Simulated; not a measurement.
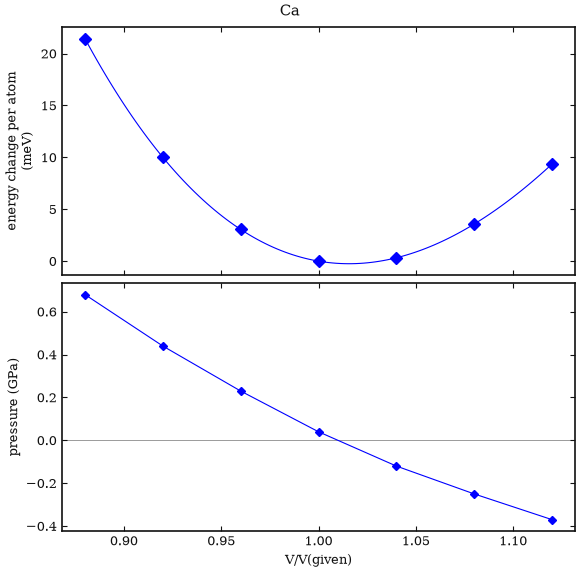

The figure shows the energy change per atom and pressure against V/V(given) for Ca, space group Fd-3m (No. 227).

Starting cell:
```
Ca
1.0
     0.00000    4.28888    4.28888
     4.28888    0.00000    4.28888
     4.28888    4.28888    0.00000
Ca
2
Direct
  0.12500 0.12500 0.12500
  0.87500 0.87500 0.87500
```

Method: plane-wave DFT, scalar-relativistic PAW made under PBE with cores redone for the functional, no dispersion; the given relaxed cell is scaled uniformly, energy at zero smearing counts from the unscaled cell, pressure at the given Fermi-Dirac smearing is positive in compression. Level: PBE, no spin polarisation.

- wave cutoff: 420 eV
- smearing width: 0.1 eV
- k mesh: 11×11×11

V(given) is 78.89 Å³/atom; the printed pressures vanish at a volume slightly off the minimum of the energy fit, as a finite basis (Pulay stress) and smearing make them.

Question: Give the fitted equation-of-state parameters.

Answer: A third-order Birch–Murnaghan fit gives V0 = 80.13 Å³/atom, B0 = 4.11 GPa.

Question: Read off the course of the pressure.

Answer: It falls from 0.68 GPa at V/V(given) 0.88 to −0.37 GPa at 1.12, and changes sign near 1.01.

Run times: 7 timed runs behind this (PBE equation of state; inputs of 2 atoms) needed 8.3 to 15 s of wall time each (median 12 s), on one thread (processor not recorded). The program was a development build.
